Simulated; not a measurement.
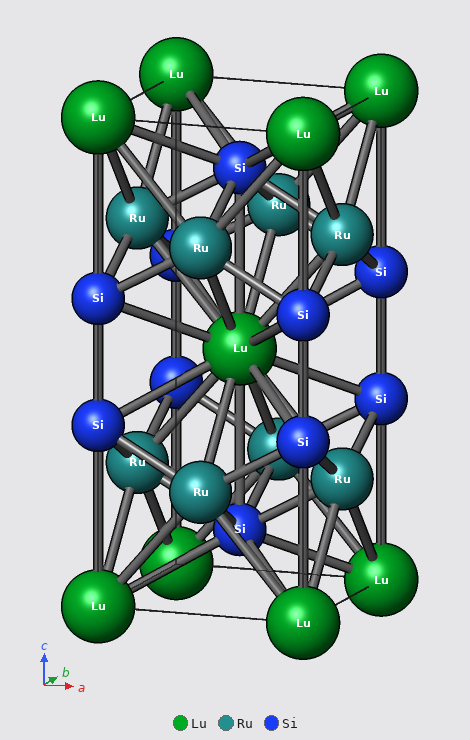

Shown here is a ball-and-stick view of the crystal, taken slightly off an axis. The parallelepiped is the conventional unit cell.

LuSi$_{2}$Ru$_{2}$, ThCr₂Si₂ type, space group I4/mmm (No. 139), a = 4.157 Å, b = 4.157 Å, c = 9.479 Å, α = 90.00°, β = 90.00°, γ = 90.00°. Starting structure: a structure type known for this compound. Earlier steps of the study may have refined or changed the cell and positions. The program was used for an electronic-structure calculation on it.

This one geometry was computed with an electronic-structure code (DFT, plane waves, PAW) at four levels of theory: r2SCAN, PBEsol, PBE with spin-orbit coupling and LDA.

**Which level gives the highest pressure at this volume, and what does that say about its equilibrium volume?**

Highest: PBE with spin-orbit coupling (-0.1 GPa), which points to the largest equilibrium volume. Lowest, with the smallest volume: LDA (-9.0 GPa). Levels within 0.5 GPa of each other can't be told apart.

**How does the band gap change with the level of theory?**

All levels give a metal.

**Collect the results in a table.**

| level | cutoff (eV) | k-mesh of the run's cell | gap (eV) | pressure (GPa) |
| --- | --- | --- | --- | --- |
| r2SCAN | 500 | 10×10×10 | metal | -3.1 |
| PBEsol | 420 | 10×10×10 | metal | -5.2 |
| PBE with spin-orbit coupling | 420 | 10×10×10 | metal | -0.1 |
| LDA | 420 | 10×10×10 | metal | -9.0 |

Gaps are taken on the k-mesh, the band path or extra points of each run.

Wall time of the runs with 5 atoms in the input: LDA single point, 6.5 s; PBEsol single point, 6.8 s; r2SCAN single point, 15 s; PBE single point with spin-orbit coupling, 70 s. They ran on 4 threads of Arm Neoverse V2. Launch command: `dft run input.yaml --threads 4 --pin off --max-ram 8192MiB --backend cpu --events-out ev --progress --plain --runs-dir out`. Each time covers all that its run computed. The hosts were shared with other jobs. The program was a development build.
